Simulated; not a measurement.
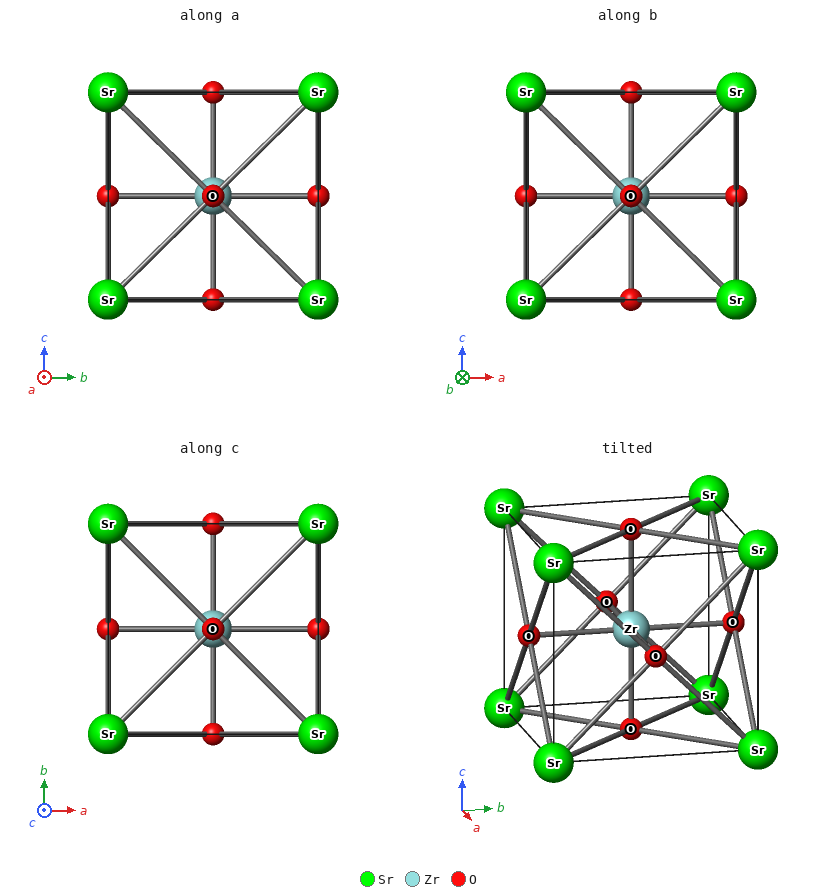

Structure drawing (ball-and-stick), viewed along the a axis, along the b axis, along the c axis and slightly off an axis. The unit cell is outlined; an atom on or near a face, edge or corner is repeated at each equivalent position.

Lattice parameters: a = 4.189 Å, b = 4.189 Å, c = 4.129 Å, α = 90.00°, β = 90.00°, γ = 90.00°. Put a along x and b in the xy plane.

> Set out the cell and atoms as a POSCAR file.

```
Sr Zr O
1.0
     4.189    0.000    0.000
     0.000    4.189    0.000
     0.000    0.000    4.129
Sr Zr O
1 1 3
Direct
  0.0000 0.0000 0.0000
  0.5000 0.5000 0.5000
  0.5000 0.5000 0.0000
  0.5000 0.0000 0.5000
  0.0000 0.5000 0.5000
```

It derives from a structure type filled with these elements by a generator (whether the compound takes this form wasn't checked). The cell was then strained or its atoms displaced on purpose. It went into a calculation with the program.

The run behind this (5 atoms in its input) needed 22 s on one NVIDIA H100 GPU, with 2 threads of AMD EPYC 7R13 (Zen 3). The host was shared, so the time is rough. The program was a development build.
